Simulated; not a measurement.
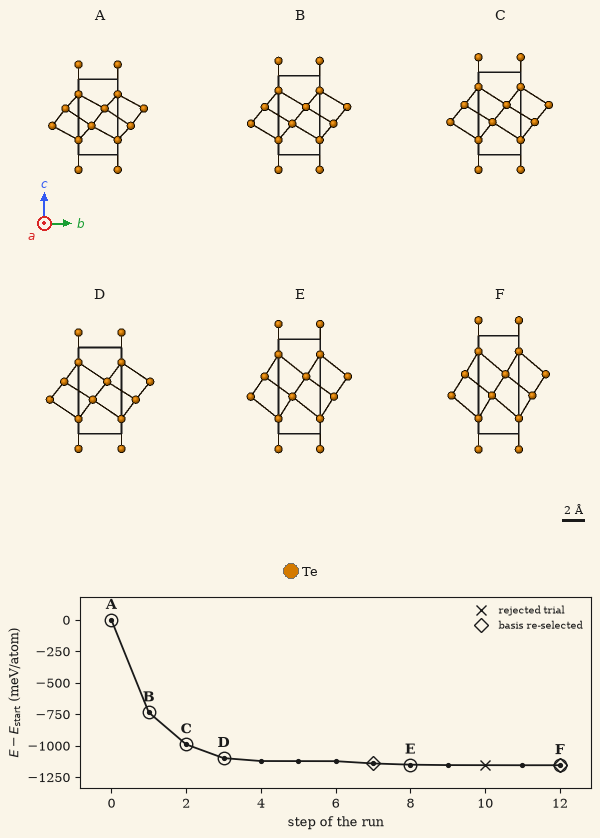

Frames of a relaxation of solid Te (a generated structure, set up in P-3m1) (coarse preliminary run), marked on the history of the run. A ball-and-stick model of the cell of the calculation, seen along the a axis.

The calculation used an electronic-structure code, DFT PBE, scalar-relativistic, plane waves, PAW.

Input
```yaml
crystal:
  lattice:
    - [4.13447079, 0.0, 0.0]
    - [-2.0672354, 3.58055674, 0.0]
    - [0.0, 0.0, 6.88894805]
  atoms:
    - { symbol: Te, position: [0.0, 0.0, 0.8025568] }
    - { symbol: Te, position: [0.0, 0.0, 0.1974432] }
    - { symbol: Te, position: [0.33333333, 0.66666667, 0.61460589] }
    - { symbol: Te, position: [0.66666667, 0.33333333, 0.38539411] }
basis:
  ecutwfc: 420
kpoints:
  mp_grid: { grid: [6, 6, 4] }
hamiltonian:
  xc: pbe
scf:
  occupations: { method: gaussian, width: 0.1 }
  lower_state_search: "off"
output:
  forces: true
  stress: true
  eigenvalues: true
relax:
  adjacent_minimum: "off"
  f_tol: 0.04
  max_steps: 70
  cell: { stress_tol: 0.4 }
```

Launched with:
```bash
dft run input.yaml --threads 1 --pin off --max-ram 2560MiB --backend cpu --events-out ev --progress --plain --runs-dir out
```

> Describe the path.

The largest moves relative to the cell, 0.35 Å, are those of Te1 and Te2. Te2 goes along −c. The drawn cell changes as follows: a = b 4.134 → 4.256 Å (+2.9 %), c 6.889 → 8.947 Å (+29.9 %); the volume changes by +37.6 %. Among the contacts that change: Te1–Te3 2.716 → 3.222 Å, Te3–Te4 2.862 → 3.131 Å, Te1–Te2 2.720 → 2.838 Å. Among the angles between lasting bonds that change: Te3–Te1–Te3 99.1° → 82.7°, Te2–Te1–Te3 118.5° → 130.3°, Te1–Te3–Te4 84.1° → 95.8°. The space group stays P-3m1 (No. 164). After 9 accepted moves (12 points after the start) the energy has fallen by 1154 meV per atom. The largest force component goes from 1.9 to 0.012 eV/Å. Pressure: 38.09 GPa at the start and −0.04 GPa at the end. The line search rejected the trial step at point 10 of the run, counted from 0. The SCF was repeated twice at an unchanged geometry on a basis and grid sized afresh for the cell, which shifted the energy by 18.1 meV per atom at most. From step 0 to 1: Te atoms move most (0.07 Å), volume +15.5 %, energy −735 meV per atom. From step 1 to 2: Te atoms move most (0.06 Å), volume +9.8 %, energy −254 meV per atom. From step 2 to 3: Te atoms move most (0.05 Å), volume +8.3 %, energy −109 meV per atom. From step 3 to 8: Te atoms move most (0.10 Å), volume +2.6 %, energy −52.3 meV per atom. From step 8 to 12: Te atoms move most (0.02 Å), volume −2.3 %, energy −4.3 meV per atom.

| step | E − E(0), meV/atom | largest force component, eV/Å | pressure, GPa | volume, Å³/atom | note |
| --- | --- | --- | --- | --- | --- |
| 0 | 0.00 | 1.8782 | 38.09 | 25.495 |  |
| 1 | -734.67 | 0.7128 | 17.55 | 29.450 |  |
| 2 | -988.56 | 0.1411 | 8.87 | 32.332 |  |
| 3 | -1097.35 | 0.0917 | 3.30 | 35.005 |  |
| 4 | -1120.70 | 0.1644 | 0.13 | 36.614 |  |
| 5 | -1121.27 | 0.1064 | -0.04 | 36.609 |  |
| 6 | -1121.72 | 0.0129 | -0.08 | 36.456 |  |
| 7 | -1139.86 | 0.0127 | 0.89 | 36.456 | same geometry, new basis |
| 8 | -1149.63 | 0.1360 | 0.40 | 35.928 |  |
| 9 | -1152.99 | 0.0108 | 0.07 | 35.536 |  |
| 10 | -1152.92 | 0.0232 | -0.23 | 34.668 | rejected |
| 11 | -1154.03 | 0.0115 | -0.04 | 35.086 |  |
| 12 | -1153.92 | 0.0115 | -0.04 | 35.086 | same geometry, new basis |

The PBE cell relaxation behind this (4 atoms in its input) needed 3.4 min of wall time on one thread of Intel Xeon at 2.5 GHz (Skylake/Cascade Lake), with a peak memory of 0.46 GiB. The host was shared, and the program was a development build.
